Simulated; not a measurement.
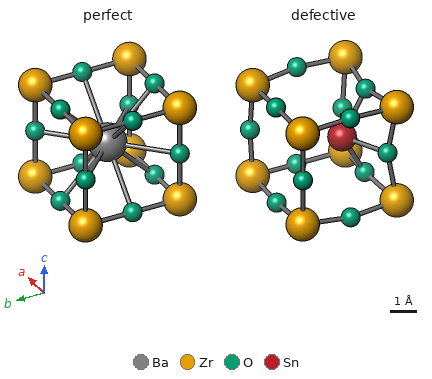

Left: perfect BaZrO3. Right: the same region with one point defect, after relaxing the atoms in a supercell of 40 sites. A ball-and-stick model of the atoms within 3.8 Å of one point, seen from a free direction.

Level of theory: DFT, PBEsol, PAW, plane waves. Settings: plane-wave cutoff 420 eV; k-point mesh 1 × 1 × 1; mesh shifted by (0.25, 0.25, 0.25); collinear spin. Fermi-Dirac smearing of 0.01 eV. A uniform background neutralises the charged cell. The axes drawn are those of the host's conventional cell.

What kind of defect was made?

A barium atom is replaced by tin.

The charge state of the cell is +1.

How does the lattice respond?

In the host the Ba atom has 12 O at 2.96 Å; the Sn atom ends with 4 O at 2.15 to 2.16 Å. Of the host's atoms, an oxygen atom moves furthest from its site, by 0.33 Å. The Sn atom itself moves about 0.82 Å from where it was put, the exact value depending on how a shift of the host is counted. The cell's net moment is 1.00 μB.

Limits of the set-up: the periodic images lie only 8.4 Å apart, so the values are limited by the cell's size; the cell is charged, on a uniform background, and energies carry no finite-size correction.

Run time: the run behind this (40 atoms in its input, 2 SCF iterations) took 15 s (wall time) on one NVIDIA GB200 GPU, with 8 threads of Arm Neoverse V2. The command was `dft run in.yaml --threads 8 --pin off --max-ram 118750MiB --runs-dir r --events-out ev --progress --plain --backend cuda --devices 0, --max-vram 170GiB`. The machine was shared with other jobs. The program was a development build.
